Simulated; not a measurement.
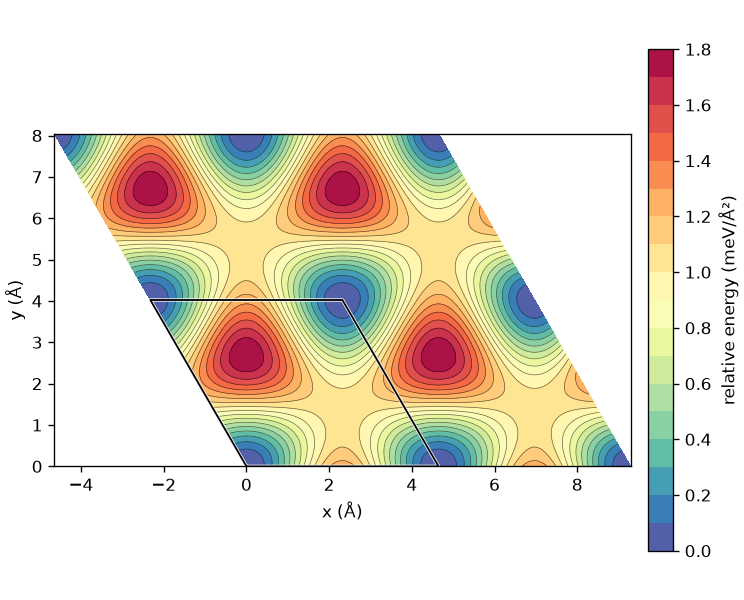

A bilayer of two InSb sheets of the honeycomb type, the upper one turned by 180 degrees about the normal (4 atoms in the cell). The upper layer of a bilayer is slid over the lower one; relaxed at each slide: nothing; the origin of the map has Sb4 above In1; the distance between the facing planes is held at 4.40 Å. Places are given modulo a cell vector. The map is drawn in real space over the plane of the slide. Grid: 9 × 9 points; 19 points were computed and 62 follow by symmetry. Energies: meV/Å², counted from the lowest grid point. At a held distance the lowest stacking need not be the one that binds best once the distance relaxes. Method: DFT PBE+D3(BJ), scalar-relativistic, plane waves, PAW. Settings: cutoff 420 eV, k-mesh 6×6×1, gaussian smearing 0.05 eV, no spin polarisation.

In the figure: filled contours, the outline of one cell of the 2 × 2 shown. Between grid points the surface is interpolated.

The lowest grid point is at (0/9, 0/9) of the cell vectors. The highest grid point, (3/9, 6/9) of the cell vectors, lies 1.79 meV/Å² above the lowest. On the interpolated surface the easiest way out of the lowest well to its copy in the next cell or period passes a barrier of about 1 meV/Å². Facing atoms of the upper layer at the lowest point: Sb above In, the In behind them above Sb; at the highest: Sb above Sb of a deeper plane.

The scan is repeated with relaxation at each point (the heights of all atoms); all else is set up alike. 

Question: How does the landscape change?

Answer: The minimum (interpolated where it lies between grid points) moves from (0/9, 0/9) of the cell vectors to about (0.12, 0.55) of the cell vectors. The span from the lowest to the highest grid point grows from 1.79 to 7.28 meV/Å². Higher wells of the new map: (8/9, 1/9) of the cell vectors, 2.21 meV/Å² up (that grid point lay 0.35 meV/Å² up before). In the new map: facing atoms of the upper layer at the lowest point: Sb above a bridge; at the highest: Sb above Sb of a deeper plane. The relaxed distance between the facing planes is 1.98 Å at the lowest and 2.06 Å at the highest point.

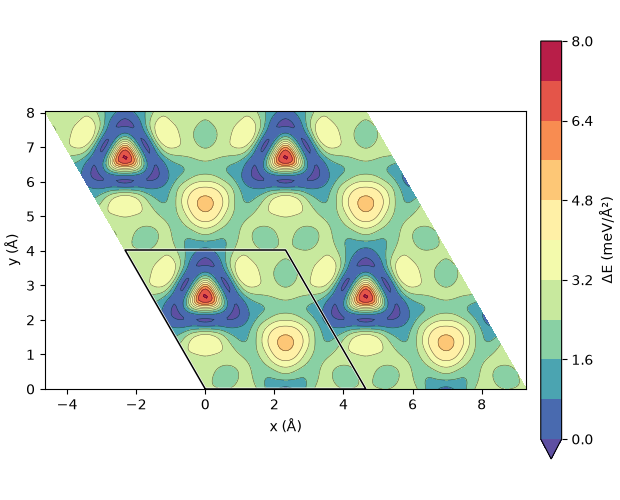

The map after the change, on a colour scale of its own. Drawn: filled contours, the outline of one cell of the 2 × 2 shown. Between grid points the surface is interpolated.

PAW datasets: the set soft_1.

Of two timed runs behind this (inputs of 4 atoms), the shorter took 5.7 min of wall time and the longer 25 min, on one thread of Arm Neoverse V1 or Arm Neoverse V2. Launch command: `dft run input.yaml --threads 1 --pin off --max-ram 3072MiB --backend cpu --events-out ev --progress --plain --runs-dir out`. The hosts were shared, so the times are rough. The program was a development build.
